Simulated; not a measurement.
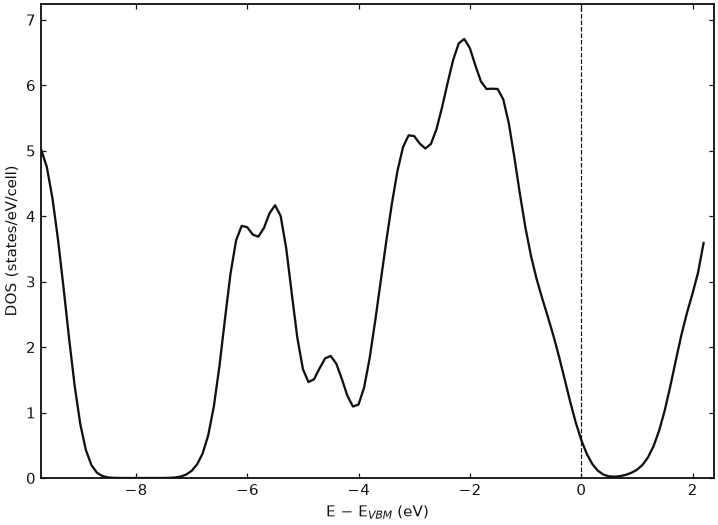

Density of states. Energies are counted from the top of the valence band. The DOS curve is built from the levels of the k mesh with Gaussians 0.55 eV wide, which also blur the band edges; ripples of that width can come from the mesh.

The material is InGaP2 (ordered alloy on zincblende lattice), space group P-4m2 (No. 115), 8 atoms in the cell, relaxed with r2SCAN; a = 4.005 Å, c = 11.425 Å (tetragonal axes).

Level of theory: PBE, built-in PAW set, no spin polarisation, no spin-orbit coupling, 6×6×2 k mesh, 420 eV cutoff, Fermi-Dirac smearing of 0.02 eV.

> Metal or insulator, going by the density of states?

There is a gap; over the k points computed it is 0.98 eV (direct to within 0.02 eV).

Spin-orbit coupling is left out, which matters for In. LDA, GGA and most meta-GGA functionals understate gaps. The cell was built by a generator and needn't be a form met in nature.

The PBE band structure behind this (8 atoms in its input) took 14 s of wall time on 4 threads of Arm Neoverse V2, with a peak memory of 0.77 GiB. The host was shared, so the time is rough. The program was a development build.
